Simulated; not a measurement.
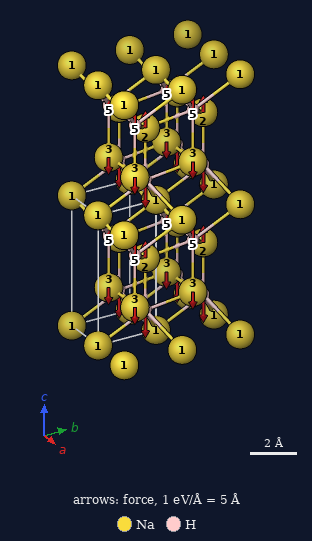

Starting geometry of solid Na₃H₂ (built on the A-type sesquioxide_164 type) (coarse preliminary run) with the computed forces as red arrows. Style: ball-and-stick. Shown: the cell of the calculation, repeated 2 × 2 × 2 with one cell outlined, slightly off an axis.

Case: anti-A-type sesquioxide type (P-3m1, No. 164).

These are results of DFT PBE, scalar-relativistic, plane waves, PAW, not measurements.

Input file:
```yaml
crystal:
  lattice:
    - [3.7775634686, 0.0, 0.0]
    - [-1.8887817343, 3.2714659282, 0.0]
    - [0.0, 0.0, 5.8772751428]
  atoms:
    - { symbol: Na, position: [0.0, 0.0, 0.0] }
    - { symbol: Na, position: [0.3333333333, 0.6666666667, 0.645] }
    - { symbol: Na, position: [0.6666666667, 0.3333333333, 0.355] }
    - { symbol: H, position: [0.3333333333, 0.6666666667, 0.245] }
    - { symbol: H, position: [0.6666666667, 0.3333333333, 0.755] }
basis:
  ecutwfc: 420
kpoints:
  mp_grid: { grid: [6, 6, 4] }
hamiltonian:
  xc: pbe
scf:
  occupations: { method: gaussian, width: 0.1 }
  lower_state_search: "off"
output:
  forces: true
  stress: true
  eigenvalues: true
relax:
  adjacent_minimum: "off"
  f_tol: 0.04
  max_steps: 70
  cell: { stress_tol: 0.4 }
```

Command:
```bash
dft run input.yaml --threads 1 --pin off --max-ram 2560MiB --backend cpu --events-out ev --progress --plain --runs-dir out
```

Question: Is this structure relaxed? If not, where do the atoms go?

Answer: It isn't relaxed: the largest force vector, on H atoms, is 0.26 eV/Å. The atoms end up moving mostly along the starting forces (cosine between the two patterns 0.98). The energy falls by 310 meV per atom in 16 accepted moves (20 points after the start). Largest force component: 0.26 eV/Å at the start, 0.0065 eV/Å at the end. Pressure: 5.80 GPa at the start and 0.08 GPa at the end. The line search rejected the trial steps at points 11, 18 of the run, counted from 0. The SCF was repeated twice at an unchanged geometry on a basis and grid sized afresh for the cell, which shifted the energy by 35.8 meV per atom at most. The largest moves relative to the cell, 0.78 Å, are those of H4 and H5. H4 goes along −c. Largest moves by element: H 0.78 Å, Na 0.31 Å. Cell: a = b 3.778 → 3.442 Å (−8.9 %), c 5.877 → 8.871 Å (+50.9 %). Volume +25.3 %. Some distances before and after: Na2–H4 2.351 → 4.640 Å, Na2–Na3 2.768 → 3.764 Å, Na1–Na2 3.018 → 3.464 Å, Na1–H4 2.613 → 2.427 Å. Near contacts open: Na2–H4 (2.35 → 4.64 Å), Na3–H5 (2.35 → 4.64 Å). Among the angles between lasting bonds that change: Na3–H4–Na3 112.3° → 89.0°, H4–Na3–H4 112.3° → 89.0°. The space group stays P-3m1 (No. 164).

The PBE cell relaxation behind this (5 atoms in its input) took 70 s (wall time) on one thread of Arm Neoverse N1, with a peak memory of 0.34 GiB. The host was shared, and the program was a development build.
